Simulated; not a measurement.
# Geometry relaxation, with input and output: Br (part 2 of 2)

The same run, continued: Br (Im-3m, 1 atom in the cell); DFT, PBE, PAW with the program's earlier generated frozen-core files (soft_1), scalar-relativistic, PAW set soft_1, no spin polarisation; cutoff 420 eV, 20×20×20 k-mesh, Fermi–Dirac smearing of 0.05 eV. The structure was built on a prototype by a generator; it need not be a known phase. It belongs to a series of runs on one base structure; here: cell and atoms relaxed from a first guess.

Geometry of the input (Å; fractional positions):
```
-1.4062  1.4062  1.4062
1.4062  -1.4062  1.4062
1.4062  1.4062  -1.4062
Br 0.0000  0.0000  0.0000
```

### Log, continued
```
SCF iter   1: F=—  HF=-2782.517122 eV  |F-HF|=—  |Δ(HF+E_count)|=         —  Δρ=3.55e-3  dr2=5.34e-4  ethr=1.77e-5  ⟨swp⟩=2.1  Hψ=21572  notcnv=0
preconditioner: auto → none  [metal: Δε(μ)=0.018 eV  Ē_g=16.745 eV  σ=0.050 eV  W_gap=0.09  n_scr=0 (ndim 8)  ℏωp=20.4 eV  f_vac=0.001  D(μ)=1.76/eV (n_scr^D=18)]
SCF iter   2: F=—  HF=-2782.517576 eV  |F-HF|=—  |Δ(HF+E_count)|=   4.54e-4  Δρ=1.73e-3  dr2=1.01e-4  ethr=7.64e-6  ⟨swp⟩=2.0  Hψ=2823  notcnv=0
SCF iter   3: F=—  HF=-2782.517772 eV  |F-HF|=—  |Δ(HF+E_count)|=   1.96e-4  Δρ=1.62e-4  dr2=8.81e-7  ethr=1.44e-6  ⟨swp⟩=2.1  Hψ=2757  notcnv=0
SCF iter   4: F=—  HF=-2782.517774 eV  |F-HF|=—  |Δ(HF+E_count)|=   2.40e-6  Δρ=9.47e-6  dr2=5.27e-9  ethr=1.26e-8  ⟨swp⟩=2.0  Hψ=2948  notcnv=0
SCF iter   5: F=—  HF=-2782.517774 eV  |F-HF|=—  |Δ(HF+E_count)|=   1.60e-8  Δρ=2.04e-6  dr2=2.05e-10  ethr=7.53e-11  ⟨swp⟩=2.1  Hψ=2888  notcnv=0
SCF iter   6: F=-2782.517774 eV  HF=-2782.517774 eV  |F-HF|=4.55e-13  |Δ(HF+E_count)|=  7.19e-11  Δρ=1.29e-7  dr2=1.24e-12  ethr=1.00e-12  ⟨swp⟩=5.6  Hψ=7084  notcnv=0
SCF 9 converged in 6 iterations: F = -2782.517774 eV  dr2 = 1.24e-12
  greatest PAW one-centre occupation: 0.934 electrons in one spin orbital (limit 2), on the Br atom at site 0 (counted from 0), in its partial waves of l = 0
relax step   9: F+E_penalty+E_count = -2782.51777446 eV  Δ(F+E_penalty+E_count) = -1.384e-1 eV  max|allowed force component| = 0.000e0 eV/Å  Δτ_max = 0.0000 Å  P = +5.695 GPa  Ω = 23.273 Å³  stress off target by 5.70e0 GPa  SCF on the basis re-selected at this cell (its energy is not comparable with the rows above)  (6 SCF iters)
basis re-selected at this cell: Δ(F+E_penalty+E_count) = -1.384e-1 eV, ΔP = +5.699 GPa vs the last step (what re-selecting the basis moved, of the pressure what is left beyond the Pulay correction that the steps carried, after the strain that the cell walked since its last selection, with what the two solves' SCF thresholds leave and, on support functions, any second-order correction that the steps lacked; it is no measure of the basis error at this ecutwfc). The dense FFT grid was sized anew with the basis: this SCF ran on 24×24×24 points, the steps before it on 18×18×18, so part of this shift can come from that change (see relax.cell in the input reference). This SCF's stress stands 5.70e0 GPa from its target on what of the cell is left free (relax.cell.stress_tol is 5.00e-2 GPa) and its largest allowed force component is 0.00e0 eV/Å (relax.f_tol is 5.00e-3 eV/Å): not within both, so this SCF does not close the relaxation
Crystal: 1 atoms, lattice volume = 25.319 Å³
Basis set: ecut = 420 eV, 531 PW (Γ), exchange–correlation on 48×48×48 points (8 copies of the dense FFT grid, shifted against one another)
iter 1 solved again at ethr=5.89e-6 eV; its pass at ethr=3.10e-3 eV (dr2=4.13e-4 eV) is discarded
SCF iter   1: F=—  HF=-2782.563494 eV  |F-HF|=—  |Δ(HF+E_count)|=         —  Δρ=1.08e-3  dr2=3.82e-4  ethr=5.89e-6  ⟨swp⟩=2.4  Hψ=20195  notcnv=0
preconditioner: auto → none  [metal: Δε(μ)=0.013 eV  Ē_g=16.295 eV  σ=0.050 eV  W_gap=0.06  n_scr=0 (ndim 8)  ℏωp=19.5 eV  f_vac=0.001  D(μ)=1.99/eV (n_scr^D=18)]
SCF iter   2: F=—  HF=-2782.563414 eV  |F-HF|=—  |Δ(HF+E_count)|=   7.92e-5  Δρ=3.72e-4  dr2=3.83e-5  ethr=5.46e-6  ⟨swp⟩=2.1  Hψ=2966  notcnv=0
SCF iter   3: F=—  HF=-2782.563428 eV  |F-HF|=—  |Δ(HF+E_count)|=   1.39e-5  Δρ=9.69e-5  dr2=1.80e-6  ethr=5.47e-7  ⟨swp⟩=2.6  Hψ=3081  notcnv=0
SCF iter   4: F=-2782.563430 eV  HF=-2782.563430 eV  |F-HF|=2.76e-9  |Δ(HF+E_count)|=   2.13e-6  Δρ=3.02e-6  dr2=1.14e-9  ethr=1.43e-9  ⟨swp⟩=6.3  Hψ=10830  notcnv=0
SCF 10 converged in 4 iterations: F = -2782.563430 eV  dr2 = 1.14e-9
  greatest PAW one-centre occupation: 0.932 electrons in one spin orbital (limit 2), on the Br atom at site 0 (counted from 0), in its partial waves of l = 0
relax step  10: F+E_penalty+E_count = -2782.56343045 eV  Δ(F+E_penalty+E_count) = -4.566e-2 eV  max|allowed force component| = 0.000e0 eV/Å  Δτ_max = 0.0000 Å  P = +1.794 GPa  Ω = 25.319 Å³  energy of the carried Pulay correction = -1.656e-4 eV  (4 SCF iters, dr2 threshold 1.00e-7 eV, accepted)
Crystal: 1 atoms, lattice volume = 26.709 Å³
iter 1 solved again at ethr=1.67e-6 eV; its pass at ethr=3.10e-3 eV (dr2=1.17e-4 eV) is discarded
SCF iter   1: F=—  HF=-2782.570775 eV  |F-HF|=—  |Δ(HF+E_count)|=         —  Δρ=5.43e-4  dr2=1.00e-4  ethr=1.67e-6  ⟨swp⟩=2.8  Hψ=20030  notcnv=0
preconditioner: auto → none  [metal: Δε(μ)=0.007 eV  Ē_g=16.029 eV  σ=0.050 eV  W_gap=0.04  n_scr=0 (ndim 8)  ℏωp=19.0 eV  f_vac=0.001  D(μ)=2.17/eV (n_scr^D=18)]
SCF iter   2: F=—  HF=-2782.570758 eV  |F-HF|=—  |Δ(HF+E_count)|=   1.62e-5  Δρ=1.90e-4  dr2=1.01e-5  ethr=1.43e-6  ⟨swp⟩=2.0  Hψ=2968  notcnv=0
SCF iter   3: F=—  HF=-2782.570766 eV  |F-HF|=—  |Δ(HF+E_count)|=   7.96e-6  Δρ=5.19e-5  dr2=5.67e-7  ethr=1.44e-7  ⟨swp⟩=2.5  Hψ=3037  notcnv=0
SCF iter   4: F=-2782.570767 eV  HF=-2782.570767 eV  |F-HF|=8.17e-10  |Δ(HF+E_count)|=   7.90e-7  Δρ=1.62e-6  dr2=2.81e-10  ethr=1.43e-9  ⟨swp⟩=8.0  Hψ=9720  notcnv=0
SCF 11 converged in 4 iterations: F = -2782.570767 eV  dr2 = 2.81e-10
relax step  11: F+E_penalty+E_count = -2782.57076715 eV  Δ(F+E_penalty+E_count) = -7.337e-3 eV  max|allowed force component| = 0.000e0 eV/Å  Δτ_max = 0.0000 Å  P = +0.026 GPa  Ω = 26.709 Å³  energy of the carried Pulay correction = -3.090e-4 eV  (4 SCF iters, dr2 threshold 1.00e-7 eV, accepted)
iter 1 solved again at ethr=8.22e-6 eV; its pass at ethr=3.10e-3 eV (dr2=5.75e-4 eV) is discarded
SCF iter   1: F=—  HF=-2782.570984 eV  |F-HF|=—  |Δ(HF+E_count)|=         —  Δρ=9.24e-5  dr2=2.48e-7  ethr=8.22e-6  ⟨swp⟩=2.2  Hψ=21611  notcnv=0
eigensolver tolerance schedule: the retry pair's looser diagonalisation over-reported the residual by 2319.73 of it (diagonalisation noise at an unbounded share of the residual, at the tolerance the schedule requests for it); recorded, not acted on — ethr = c·dr2/N_el stays at c = 1.0e-1
preconditioner: auto → none  [metal: Δε(μ)=0.007 eV  Ē_g=16.033 eV  σ=0.050 eV  W_gap=0.04  n_scr=0 (ndim 8)  ℏωp=19.0 eV  f_vac=0.001  D(μ)=2.17/eV (n_scr^D=18)]
SCF iter   2: F=—  HF=-2782.570987 eV  |F-HF|=—  |Δ(HF+E_count)|=   2.71e-6  Δρ=4.46e-5  dr2=5.53e-8  ethr=3.54e-9  ⟨swp⟩=2.9  Hψ=3310  notcnv=0
SCF iter   3: F=—  HF=-2782.570988 eV  |F-HF|=—  |Δ(HF+E_count)|=   4.98e-7  Δρ=3.34e-6  dr2=7.86e-10  ethr=7.90e-10  ⟨swp⟩=2.0  Hψ=2957  notcnv=0
SCF iter   4: F=—  HF=-2782.570988 eV  |F-HF|=—  |Δ(HF+E_count)|=   2.11e-9  Δρ=7.28e-7  dr2=3.20e-11  ethr=1.12e-11  ⟨swp⟩=2.2  Hψ=2941  notcnv=0
SCF iter   5: F=-2782.570988 eV  HF=-2782.570988 eV  |F-HF|=4.09e-12  |Δ(HF+E_count)|=  1.22e-10  Δρ=9.57e-8  dr2=4.87e-13  ethr=1.00e-12  ⟨swp⟩=5.6  Hψ=7454  notcnv=0
SCF 12 converged in 5 iterations: F = -2782.570988 eV  dr2 = 4.87e-13
  greatest PAW one-centre occupation: 0.931 electrons in one spin orbital (limit 2), on the Br atom at site 0 (counted from 0), in its partial waves of l = 0
relax step  12: F+E_penalty+E_count = -2782.57098771 eV  Δ(F+E_penalty+E_count) = -2.206e-4 eV  max|allowed force component| = 0.000e0 eV/Å  Δτ_max = 0.0000 Å  P = +0.032 GPa  Ω = 26.709 Å³  stress off target by 3.19e-2 GPa  SCF on the basis re-selected at this cell (its energy is not comparable with the rows above)  (5 SCF iters)
```

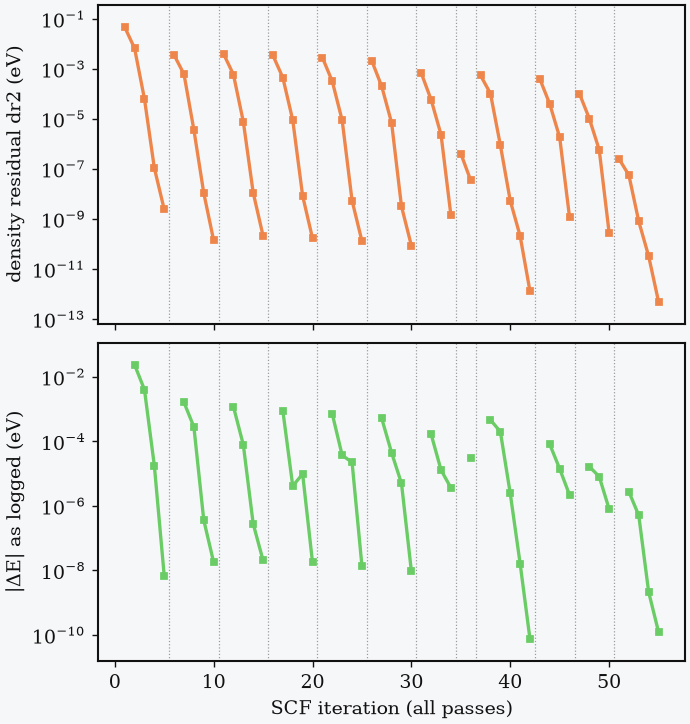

Convergence of the self-consistent field: density residual dr2 and size of the energy change against the SCF iteration. The dotted lines part the SCF passes of the relaxation: geometry steps, rejected trials and re-solves on a re-selected basis. The 12 passes take 2 to 6 iterations each, 55 in all.

```
basis re-selected at this cell: Δ(F+E_penalty+E_count) = -2.206e-4 eV, ΔP = +0.006 GPa vs the last step (what re-selecting the basis moved, of the pressure what is left beyond the Pulay correction that the steps carried, after the strain that the cell walked since its last selection, with what the two solves' SCF thresholds leave and, on support functions, any second-order correction that the steps lacked; it is no measure of the basis error at this ecutwfc). This SCF's stress stands 3.19e-2 GPa from its target on what of the cell is left free (relax.cell.stress_tol is 5.00e-2 GPa) and its largest allowed force component is 0.00e0 eV/Å (relax.f_tol is 5.00e-3 eV/Å): within both
SCF converged after 5 iterations
Free energy (F): -2782.570988 eV
Harris-Foulkes:  -2782.570988 eV  (|F-HF|=4.09e-12)
Internal energy: -2782.553357 eV  (E = F + TS)
E sigma→0 (E₀):  -2782.562173 eV
Entropy (-TS):   -0.017630 eV (-17.630 meV/atom)
Fermi energy:    3.958735 eV
--- Per-component energies (eV) ---
  E_band       = -10.246702
  E_kinetic    = 129.345202
  E_local      = -148.256575  (includes V_loc(G=0)·N_el)
  E_nonlocal   = 51.540753
  E_hartree    = 34.418699
  E_xc         = -194.780496
  E_vxc        = -106.214475  (∫ρ·V_xc dr)
  E_paw        = -2313.917266  (= ΣΔE_a)
  E_vpaw       = -5.499004  (= ΣTr[D̂ρ^β])
  E_aug_tail   = -0.000001  (compensation charges beyond the density's cutoff)
  E_ewald      = -340.903673
  E_smearing   = -0.017630  (= −TS)
  E_closure    = -0.000000  (closes the sum)
  Σ components = -2782.570988   (vs F -2782.570988, Δ=0.00e0)
--- Forces (eV/Å), atoms counted from 1 ---
  atom   1  Br     0.00000000     0.00000000     0.00000000
  max |Σ_I F_I| component: 2.96e-31 eV/Å
--- Stress (GPa, compression-positive) ---
        0.031865      -0.000000      -0.000000
        0.000000       0.031865       0.000000
        0.000000       0.000000       0.031865
  P = ⅓ Tr σ = 0.0319 GPa (0.319 kbar)
--- Band table (eV; the first three rows and the last of 256) ---
  k-point 0: bands = ["-11.3541", "4.6767", "4.6767", "4.6767", "11.7581", "16.6789", "16.6789", "16.6789"]
  k-point 1: bands = ["-11.3264", "4.4886", "4.6306", "4.6708", "11.9413", "16.5310", "16.6096", "16.8199"]
  k-point 2: bands = ["-11.2444", "3.9866", "4.5007", "4.6534", "12.4012", "16.1573", "16.3544", "17.2342"]
  k-point 255: bands = ["-9.0743", "1.4212", "1.4212", "1.4212", "10.4310", "10.4310", "23.7833", "23.7833"]
--- Relaxed structure (10 steps of the walk, 10 accepted, 2 SCFs on fresh bases) ---
  F+E_penalty+E_count = -2782.57098771 eV   max|allowed force component| = 0.000e0 eV/Å   (the final SCF, on the basis selected at the relaxed cell)
  cell:  # Å, volume = 26.7090 Å³
    - [-1.8830685218665035, 1.8830685218665035, 1.8830685218665035]
    - [1.8830685218665035, -1.8830685218665035, 1.8830685218665035]
    - [1.8830685218665035, 1.8830685218665035, -1.8830685218665035]
  atoms:
    - { symbol: Br, position: [0.0, 0.0, 0.0] }
```

### File rho_z.tsv
```
# z_ang	rho[e/angstrom^3]
# format = dft-planar-average/11
# lattice	-1.883068522	1.883068522	1.883068522
# lattice	1.883068522	-1.883068522	1.883068522
# lattice	1.883068522	1.883068522	-1.883068522
# sites	1
# site	35	0.000000000	0.000000000	0.000000000
0.000000	3.881075e-1
0.135899	3.891702e-1
0.271798	3.899318e-1
0.407696	3.841298e-1
0.543595	3.649362e-1
0.679494	3.294918e-1
0.815393	2.814169e-1
0.951291	2.289734e-1
1.087190	1.806425e-1
1.223089	1.418749e-1
1.358988	1.146622e-1
1.494886	9.886092e-2
1.630785	9.371539e-2
1.766684	9.886092e-2
1.902583	1.146622e-1
2.038481	1.418749e-1
2.174380	1.806425e-1
2.310279	2.289734e-1
2.446178	2.814169e-1
2.582077	3.294918e-1
2.717975	3.649362e-1
2.853874	3.841298e-1
2.989773	3.899318e-1
3.125672	3.891702e-1
```

### Trajectory as extended XYZ (Å, eV, eV/Å), 12 frames, from step=1 to step=12
```
1
Lattice="-1.4062 1.4062 1.4062 1.4062 -1.4062 1.4062 1.4062 1.4062 -1.4062" Properties=species:S:1:pos:R:3:forces:R:3 step=1 energy=-2777.97303 pressure_GPa=214.71
Br    0.0000    0.0000    0.0000    0.0000   0.0000   0.0000
1
Lattice="-1.4748 1.4748 1.4748 1.4748 -1.4748 1.4748 1.4748 1.4748 -1.4748" Properties=species:S:1:pos:R:3:forces:R:3 step=2 energy=-2779.76993 pressure_GPa=130.05
Br    0.0000    0.0000    0.0000    0.0000   0.0000   0.0000
1
Lattice="-1.5434 1.5434 1.5434 1.5434 -1.5434 1.5434 1.5434 1.5434 -1.5434" Properties=species:S:1:pos:R:3:forces:R:3 step=3 energy=-2780.94997 pressure_GPa=76.72
Br    0.0000    0.0000    0.0000    0.0000   0.0000   0.0000
1
Lattice="-1.6119 1.6119 1.6119 1.6119 -1.6119 1.6119 1.6119 1.6119 -1.6119" Properties=species:S:1:pos:R:3:forces:R:3 step=4 energy=-2781.69611 pressure_GPa=43.05
Br    0.0000    0.0000    0.0000    0.0000   0.0000   0.0000
1
Lattice="-1.6822 1.6822 1.6822 1.6822 -1.6822 1.6822 1.6822 1.6822 -1.6822" Properties=species:S:1:pos:R:3:forces:R:3 step=5 energy=-2782.13973 pressure_GPa=21.00
Br    0.0000    0.0000    0.0000    0.0000   0.0000   0.0000
1
Lattice="-1.7525 1.7525 1.7525 1.7525 -1.7525 1.7525 1.7525 1.7525 -1.7525" Properties=species:S:1:pos:R:3:forces:R:3 step=6 energy=-2782.34515 pressure_GPa=6.66
Br    0.0000    0.0000    0.0000    0.0000   0.0000   0.0000
1
Lattice="-1.7999 1.7999 1.7999 1.7999 -1.7999 1.7999 1.7999 1.7999 -1.7999" Properties=species:S:1:pos:R:3:forces:R:3 step=7 energy=-2782.37932 pressure_GPa=-0.17
Br    0.0000    0.0000    0.0000    0.0000   0.0000   0.0000
1
Lattice="-1.7986 1.7986 1.7986 1.7986 -1.7986 1.7986 1.7986 1.7986 -1.7986" Properties=species:S:1:pos:R:3:forces:R:3 step=8 energy=-2782.37936 pressure_GPa=-0.00
Br    0.0000    0.0000    0.0000    0.0000   0.0000   0.0000
1
Lattice="-1.7986 1.7986 1.7986 1.7986 -1.7986 1.7986 1.7986 1.7986 -1.7986" Properties=species:S:1:pos:R:3:forces:R:3 step=9 energy=-2782.51777 pressure_GPa=5.70
Br    0.0000    0.0000    0.0000    0.0000   0.0000   0.0000
1
Lattice="-1.8498 1.8498 1.8498 1.8498 -1.8498 1.8498 1.8498 1.8498 -1.8498" Properties=species:S:1:pos:R:3:forces:R:3 step=10 energy=-2782.56343 pressure_GPa=1.79
Br    0.0000    0.0000    0.0000    0.0000   0.0000   0.0000
1
Lattice="-1.8831 1.8831 1.8831 1.8831 -1.8831 1.8831 1.8831 1.8831 -1.8831" Properties=species:S:1:pos:R:3:forces:R:3 step=11 energy=-2782.57077 pressure_GPa=0.03
Br    0.0000    0.0000    0.0000    0.0000   0.0000   0.0000
1
Lattice="-1.8831 1.8831 1.8831 1.8831 -1.8831 1.8831 1.8831 1.8831 -1.8831" Properties=species:S:1:pos:R:3:forces:R:3 step=12 energy=-2782.57099 pressure_GPa=0.03
Br    0.0000    0.0000    0.0000    0.0000   0.0000   0.0000
```

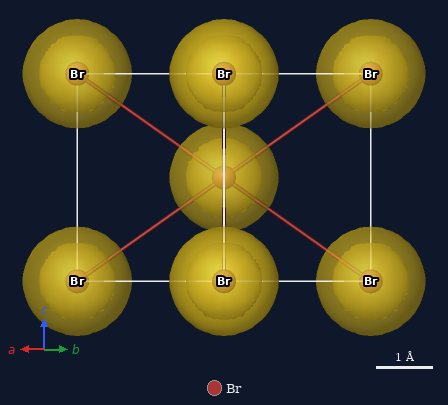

Isosurface of the ELF at 0.85 (yellow), seen along [110]. Core shells and regions of very low density are left out. Sticks mark near contacts. The outline is the cell set on symmetry axes. Along the contacts the grid gives the following. The plotted fields are those of the smooth pseudo-waves, so they aren't physical inside the PAW spheres.

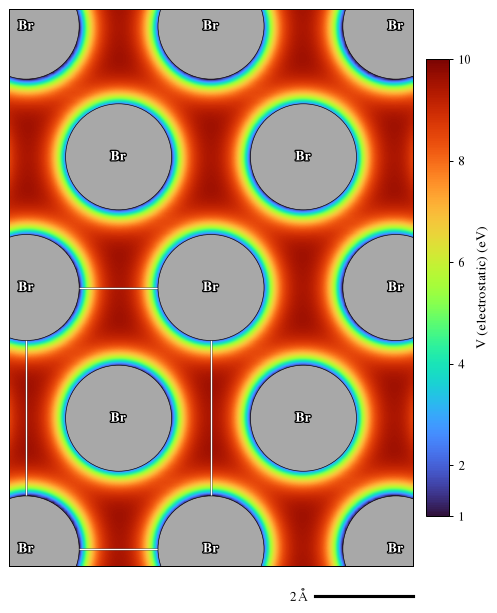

Electrostatic potential (local pseudopotential plus Hartree) felt by an electron on the (011̄) plane of the conventional cell. Grey discs, where drawn, cover atomic cores. The section cuts through Br sites. Outside the cores the potential energy rises away from the atoms and is highest about 2.0 Å from the nearest atoms; outside the discs it spans about 8 eV, and its zero is arbitrary.

Timing: the run behind this took 27 s of wall time on one thread of Arm Neoverse V1, with a peak memory of 0.33 GiB. Launch command: `dft run input.yaml --threads 1 --pin off --max-ram 2048MiB --backend cpu --events-out ev --progress --plain --runs-dir out`. The host was shared with other jobs. The program was a development build.
